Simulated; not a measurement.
**What a change does: single-point calculation on AlIn2As3**

System: AlIn2As3 (6 atoms in the cell).
Method of run A: DFT, PBE, plane waves, PAW, no spin polarisation.

The structure was made by a generator, so it may or may not be a known phase. Text and figures count atoms from 1; the logs count them from 0 in places.

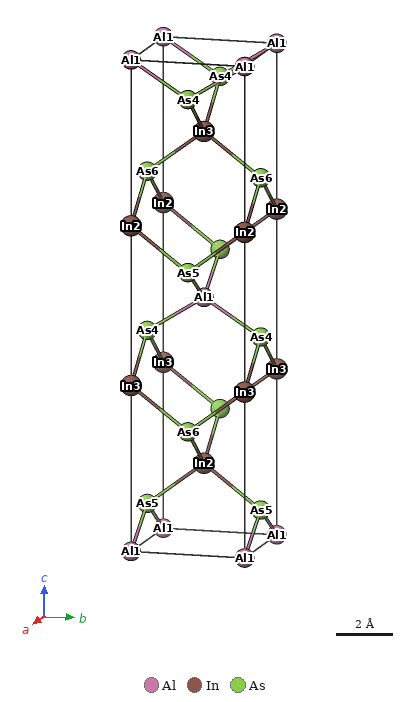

Fig. 1: The structure (ball-and-stick view of the cell 2 times as large as that of the calculation, set on its symmetry axes, seen slightly off an axis; atoms are numbered from 1 in the order of the input). An atom can appear more than once, as a periodic image. Near neighbours in the periodic cell (some may lie outside the picture): Al has 4 As at 2.52 Å; In has 4 As at 2.65 to 2.66 Å; As has 2 Al at 2.52 Å and 2 In at 2.66 Å; As has 4 In at 2.65 Å.

## Input, run A
```yaml
crystal:
  lattice:
    - [-2.1285591, 2.1285591, 9.0600623]
    - [2.1285591, -2.1285591, 9.0600623]
    - [2.1285591, 2.1285591, -9.0600623]
  atoms:
    - { symbol: Al, position: [0.0, 0.0, 0.0] }
    - { symbol: In, position: [0.662476, 0.662476, 0.0] }
    - { symbol: In, position: [0.337524, 0.337524, 0.0] }
    - { symbol: As, position: [0.425996, 0.925996, 0.5] }
    - { symbol: As, position: [0.074004, 0.574004, 0.5] }
    - { symbol: As, position: [0.75, 0.25, 0.5] }
basis:
  ecutwfc: 420
  xc_grid: 3
kpoints:
  mp_grid: { grid: [12, 12, 12] }
hamiltonian:
  xc: pbe
scf:
  occupations: { method: gaussian, width: 0.01 }
output:
  forces: true
  eigenvalues: true
  stress: true
```

Command:
```bash
dft run input.yaml --threads 4 --pin off --max-ram 8192MiB --backend cpu --events-out ev --progress --plain --runs-dir out
```

Hardware: 4 threads of Intel Xeon @ 2.50GHz (Skylake/Cascade Lake), 16 GiB of memory available, shared host.

## Output, shortened to warnings, some set-up lines, iterations and results (run A)
```
Basis set: ecut = 420 eV, 3183 PW (Γ), FFT grids on a1+a3, a2+a3, a3, exchange–correlation on 90×90×192 points (27 copies of the dense FFT grid, shifted against one another)
Symmetry: 8 space group operations
k-points: 163 of 1728 (time reversal used)
Initial density: superposition of atomic densities (neutral atoms: chi_scale 0, normalization atom), corrected by the library's trained network
[...]
SCF iter   1: F=—  HF=-26303.467215 eV  |F-HF|=—  |Δ(HF+E_count)|=         —  Δρ=2.18e-3  dr2=1.62e-2  ethr=1.77e-3  ⟨swp⟩=7.1  Hψ=29513  notcnv=0
SCF iter   2: F=—  HF=-26303.460461 eV  |F-HF|=—  |Δ(HF+E_count)|=   6.75e-3  Δρ=1.08e-3  dr2=3.45e-3  ethr=2.19e-5  ⟨swp⟩=2.4  Hψ=13195  notcnv=0  defer=422
SCF iter   3: F=—  HF=-26303.459973 eV  |F-HF|=—  |Δ(HF+E_count)|=   4.88e-4  Δρ=3.86e-4  dr2=4.30e-4  ethr=4.66e-6  ⟨swp⟩=2.0  Hψ=11384  notcnv=0  defer=259
SCF iter   4: F=—  HF=-26303.460021 eV  |F-HF|=—  |Δ(HF+E_count)|=   4.80e-5  Δρ=1.68e-4  dr2=7.02e-5  ethr=5.81e-7  ⟨swp⟩=3.0  Hψ=13063  notcnv=0  defer=259
SCF iter   5: F=—  HF=-26303.460083 eV  |F-HF|=—  |Δ(HF+E_count)|=   6.19e-5  Δρ=5.27e-5  dr2=9.70e-6  ethr=9.48e-8  ⟨swp⟩=2.0  Hψ=12944  notcnv=0  defer=259
SCF iter   6: F=—  HF=-26303.460090 eV  |F-HF|=—  |Δ(HF+E_count)|=   7.55e-6  Δρ=2.36e-5  dr2=1.03e-6  ethr=1.31e-8  ⟨swp⟩=2.0  Hψ=12944  notcnv=0  defer=259
SCF iter   7: F=—  HF=-26303.460091 eV  |F-HF|=—  |Δ(HF+E_count)|=   1.12e-6  Δρ=5.59e-6  dr2=6.12e-8  ethr=1.35e-10  ⟨swp⟩=7.3  Hψ=32211  notcnv=0
SCF iter   8: F=-26303.460091 eV  HF=-26303.460091 eV  |F-HF|=4.94e-9  |Δ(HF+E_count)|=   6.98e-8  Δρ=2.42e-6  dr2=9.23e-9  ethr=8.27e-11  ⟨swp⟩=4.3  Hψ=26505  notcnv=0
SCF 1 converged in 8 iterations: F = -26303.460091 eV  dr2 = 9.23e-9
SCF converged after 8 iterations
Free energy (F): -26303.460091 eV
Harris-Foulkes:  -26303.460091 eV  (|F-HF|=4.94e-9)
Internal energy: -26303.460091 eV  (E = F + TS)
E sigma→0 (E₀):  -26303.460091 eV
Fermi energy:    6.881701 eV
--- Per-component energies (eV) ---
  E_band       = -934.115088
  E_kinetic    = 816.419627
  E_local      = -9017.436701  (includes V_loc(G=0)·N_el)
  E_nonlocal   = -1266.860726
  E_hartree    = 4457.005458
  E_xc         = -706.326582
  E_vxc        = -463.223697  (∫ρ·V_xc dr)
  E_paw        = -14284.381934  (= ΣΔE_a)
  E_vpaw       = 82.980812  (= ΣTr[D̂ρ^β])
  E_aug_tail   = 0.000076  (compensation charges beyond the density's cutoff)
  E_ewald      = -6301.879308
  E_smearing   = -0.000000  (= −TS)
  E_closure    = -0.000000  (closes the sum)
  Σ components = -26303.460091   (vs F -26303.460091, Δ=0.00e0)
--- Forces (eV/Å), atoms counted from 1 ---
  atom   1  Al     0.00000000     0.00000000    -0.00000000
  atom   2  In     0.00000000     0.00000000    -0.00041648
  atom   3  In     0.00000000     0.00000000     0.00041648
  atom   4  As    -0.00000000    -0.00000000     0.00012183
  atom   5  As    -0.00000000    -0.00000000    -0.00012183
  atom   6  As    -0.00000000     0.00000000     0.00000000
  max |Σ_I F_I| component: 2.22e-16 eV/Å
--- Stress (GPa, compression-positive) ---
       -0.001397      -0.000000       0.000000
       -0.000000      -0.001397       0.000000
        0.000000       0.000000      -0.000521
  P = ⅓ Tr σ = -0.0011 GPa (-0.011 kbar)
```

For run B the input was changed thus:
```diff
-  xc_grid: 3
+  max_iter: 75
+magnetization:
+  spin_polarized: true
+  initial_magnetization: 1
```

Predict how the results change.

The energy is the same within 0.01 meV per atom. With spin allowed, the absolute moment of the cell comes to 0.00 μB. The SCF takes 13 iterations against 8. On the same kind of shared host run B took about 2.2 times as long. The two runs start from different initial densities, which also moves the count.

## Output, shortened to warnings, some set-up lines, iterations and results (run B)
```
WARN: the starting moments were not kept: the SCF closed with an absolute magnetisation of 1.0e-5 μB, where they sum to 1 μB in size (6 sites). That is at most 0.1 of that sum. Measured as dr2_m measures the in/out step, that magnetisation stands 4.1e-12 eV from none, at or under the dr2_threshold of 1.0e-7 eV: it is no larger than a step whose dr2_m would equal this threshold. The system may …
Basis set: ecut = 420 eV, 3183 PW (Γ), FFT grids on a1+a3, a2+a3, a3, exchange–correlation on 60×60×128 points (8 copies of the dense FFT grid, shifted against one another)
Symmetry: 8 space group operations
k-points: 163 of 1728 (time reversal used)
Initial density: superposition of atomic densities (chi_scale 0.1, normalization cell)
[...]
SCF iter   1: F=—  HF=-26303.037696 eV  |F-HF|=—  |Δ(HF+E_count)|=         —  Δρ=1.88e-2 (↑1.88e-2 ↓1.62e-2)  dr2=2.41e0  dr2_m=1.31e-1  M=1.000 μB ∫|m|=1.009 μB  β_m=1.00  …
SCF iter   2: F=—  HF=-26303.793863 eV  |F-HF|=—  |Δ(HF+E_count)|=         —  Δρ=1.45e-2 (↑1.26e-2 ↓1.45e-2)  dr2=1.76e0  dr2_m=2.27e-2  M=0.000 μB ∫|m|=0.057 μB  β_m=0.30  …
SCF iter   3: F=—  HF=-26303.573158 eV  |F-HF|=—  |Δ(HF+E_count)|=   2.21e-1  Δρ=1.04e-2 (↑9.22e-3 ↓1.04e-2)  dr2=8.11e-1  dr2_m=1.12e-2  M=0.000 μB ∫|m|=0.043 μB  β_m=0.30  …
SCF iter   4: F=—  HF=-26303.436773 eV  |F-HF|=—  |Δ(HF+E_count)|=   1.36e-1  Δρ=3.83e-3 (↑3.83e-3 ↓3.47e-3)  dr2=6.42e-2  dr2_m=5.47e-3  M=0.000 μB ∫|m|=0.034 μB  β_m=0.30  …
SCF iter   5: F=—  HF=-26303.447528 eV  |F-HF|=—  |Δ(HF+E_count)|=   1.08e-2  Δρ=1.64e-3 (↑1.64e-3 ↓1.57e-3)  dr2=6.32e-3  dr2_m=2.70e-3  M=0.000 μB ∫|m|=0.026 μB  β_m=0.30  …
SCF iter   6: F=—  HF=-26303.453158 eV  |F-HF|=—  |Δ(HF+E_count)|=   5.63e-3  Δρ=1.19e-3 (↑1.19e-3 ↓1.10e-3)  dr2=2.73e-3  dr2_m=1.35e-3  M=0.000 μB ∫|m|=0.020 μB  β_m=0.30  …
SCF iter   7: F=—  HF=-26303.457406 eV  |F-HF|=—  |Δ(HF+E_count)|=   4.25e-3  Δρ=7.74e-4 (↑6.34e-4 ↓7.74e-4)  dr2=3.17e-4  dr2_m=6.71e-4  M=0.000 μB ∫|m|=0.016 μB  β_m=0.30  …
SCF iter   8: F=—  HF=-26303.458871 eV  |F-HF|=—  |Δ(HF+E_count)|=   1.46e-3  Δρ=5.21e-4 (↑4.47e-4 ↓5.21e-4)  dr2=6.48e-5  dr2_m=3.37e-4  M=0.000 μB ∫|m|=0.012 μB  β_m=0.30  …
SCF iter   9: F=—  HF=-26303.459450 eV  |F-HF|=—  |Δ(HF+E_count)|=   5.79e-4  Δρ=3.70e-4 (↑3.18e-4 ↓3.70e-4)  dr2=3.50e-5  dr2_m=1.70e-4  M=0.000 μB ∫|m|=0.010 μB  β_m=0.65  …
SCF iter  10: F=—  HF=-26303.460073 eV  |F-HF|=—  |Δ(HF+E_count)|=   6.23e-4  Δρ=2.79e-5 (↑2.79e-5 ↓2.64e-5)  dr2=2.17e-6  dr2_m=7.66e-7  M=0.000 μB ∫|m|=0.002 μB  β_m=0.67  …
SCF iter  11: F=—  HF=-26303.460087 eV  |F-HF|=—  |Δ(HF+E_count)|=   1.39e-5  Δρ=1.43e-5 (↑1.43e-5 ↓1.41e-5)  dr2=7.79e-7  dr2_m=1.93e-7  M=0.000 μB ∫|m|=0.001 μB  β_m=0.80  …
SCF iter  12: F=—  HF=-26303.460089 eV  |F-HF|=—  |Δ(HF+E_count)|=   2.28e-6  Δρ=5.74e-6 (↑5.74e-6 ↓5.15e-6)  dr2=2.45e-7  dr2_m=1.93e-8  M=0.000 μB ∫|m|=0.000 μB  β_m=0.87  …
SCF iter  13: F=-26303.460089 eV  HF=-26303.460089 eV  |F-HF|=9.13e-10  |Δ(HF+E_count)|=   4.44e-7  Δρ=1.16e-6 (↑1.16e-6 ↓1.16e-6)  dr2=2.68e-8  dr2_m=3.05e-11  M=0.000 μB …
SCF 1 converged in 13 iterations: F = -26303.460089 eV  dr2 = 2.68e-8
WARN: the starting moments were not kept: the SCF closed with an absolute magnetisation of 1.0e-5 μB, where they sum to 1 μB in size (6 sites). That is at most 0.1 of that sum. Measured as dr2_m measures the in/out step, that magnetisation stands 4.1e-12 eV from none, at or under the dr2_threshold …
SCF converged after 13 iterations
Magnetization: 0.0000 μB (37.0000 up, 37.0000 down)
Absolute magnetization: 0.0000 μB (∫|ρ↑−ρ↓|, with the PAW one-centre terms)
Spin contamination: 0.0000 ħ² per cell (⟨S²⟩ above its minimum at these occupations)
Per-site moments (μB) at R_I (Å): [(6.784446102740845e-8, 1.0377422890760777), (-5.002908539637805e-7, 1.0949515398619354), (-5.00290853987893e-7, 1.0949515398619347), (6.644967435548963e-8, 1.0377422890760777), (6.644967447470471e-8, 1.037742289076078), (1.92077554457614e-6, 1.0949515398619347)]
Free energy (F): -26303.460089 eV
Harris-Foulkes:  -26303.460089 eV  (|F-HF|=9.13e-10)
Internal energy: -26303.460089 eV  (E = F + TS)
E sigma→0 (E₀):  -26303.460089 eV
Fermi energy:    6.881640 eV
--- Per-component energies (eV) ---
  E_band       = -934.119716
  E_kinetic    = 816.420059
  E_local      = -9017.437859  (includes V_loc(G=0)·N_el)
  E_nonlocal   = -1266.862390
  E_hartree    = 4457.006776
  E_xc         = -706.326747
[...]
```

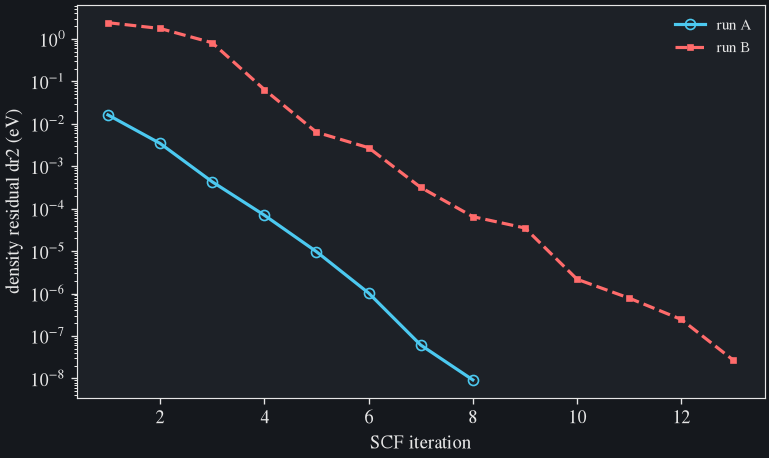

Fig. 2: Convergence of the two runs: density residual dr2 against the SCF iteration. Run A takes 8 iterations in all, and run B takes 13.

## The two runs side by side

```tsv
quantity	run A	run B
outcome	converged	converged
free energy per atom (eV)	−4383.9100	−4383.9100
gap on the mesh (eV)	0.11	0.11
pressure (GPa)	0.00	0.00
largest force (eV/Å)	0.000	0.000
SCF iterations	8	13
irreducible k-points	163	163
plane waves at Γ	3183	3183
net moment of the cell (μB)	–	0.00
absolute moment of the cell (μB)	–	0.00
wall time (shared host)	32 s	70 s
```

For run B: This input holds a deliberate fault: a spin that needn't suit the system (`magnetization`). It hardly changed the energy here: the run converged to that of the sound run within 1 meV per atom. Warnings: starting moments were lost or changed.
